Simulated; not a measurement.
## Electronic structure of AlIn$_{5}$As$_{6}$ in real space

```
CELL_PARAMETERS angstrom
4.30881 0.00000 0.00000
-2.15441 3.73154 0.00000
0.00000 0.00000 21.27868
ATOMIC_POSITIONS crystal
Al 0.00000 0.00000 0.16679
In 0.00000 0.00000 0.49728
In 0.00000 0.00000 0.83663
In 0.66667 0.33333 0.00647
In 0.66667 0.33333 0.32777
In 0.66667 0.33333 0.66696
As 0.00000 0.00000 0.28384
As 0.00000 0.00000 0.62321
As 0.00000 0.00000 0.96252
As 0.66667 0.33333 0.13302
As 0.66667 0.33333 0.45360
As 0.66667 0.33333 0.79289
```

Space group P3m1; a structure generated by program, which may or may not match a known phase.

Method: DFT r2SCAN, scalar-relativistic, plane waves, PAW.

Core electrons are frozen (PAW), and the valence fields are smoothed inside the atomic spheres.

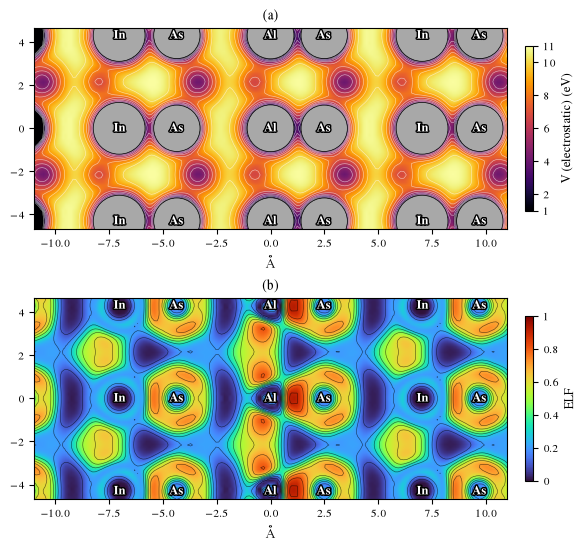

Figure 1. (a) electrostatic potential energy of an electron; (b) ELF on the (11̄0) plane of the conventional cell. Grey discs cover the atomic cores in the potential map.

**Interpret the plot.**

The plane passes through Al, In and As nuclei. Al–As (2.49 Å): the ELF peaks at about 0.95 between the atoms: localised, covalent bonding. In–As (2.68 Å): the ELF peaks at about 0.75 between the atoms (a shared electron pair). Outside the cores the potential energy rises away from the atoms and is highest about 2.4 Å from the nearest atoms; its zero is arbitrary.

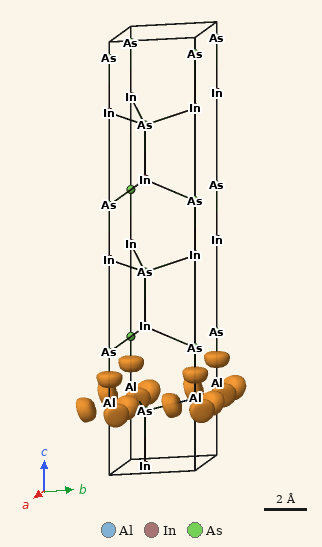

Figure 2. Isosurface of the electron localisation function at 0.8 (orange), seen slightly off an axis. Core shells and regions of very low density are left out. Sticks mark near contacts.

**Where are the electrons localised?**

The ELF exceeds this value in four regions between bonded Al–As atoms (shared pairs), counted in one cell of 12 atoms. Regions shared between cells count once. Profiles from the grid: In–As (2.66 Å): the ELF peaks at about 0.75 between the atoms: a shared electron pair.

Run time: the r2SCAN single point behind this (12 atoms in its input) needed 6.5 min on 4 threads of Arm Neoverse V1, with a peak memory of 3.7 GiB. Launch command: `dft run input.yaml --threads 4 --pin off --max-ram 8192MiB --backend cpu --events-out ev --progress --plain --runs-dir out`. The host was shared, so the time is rough. The program was a development build.
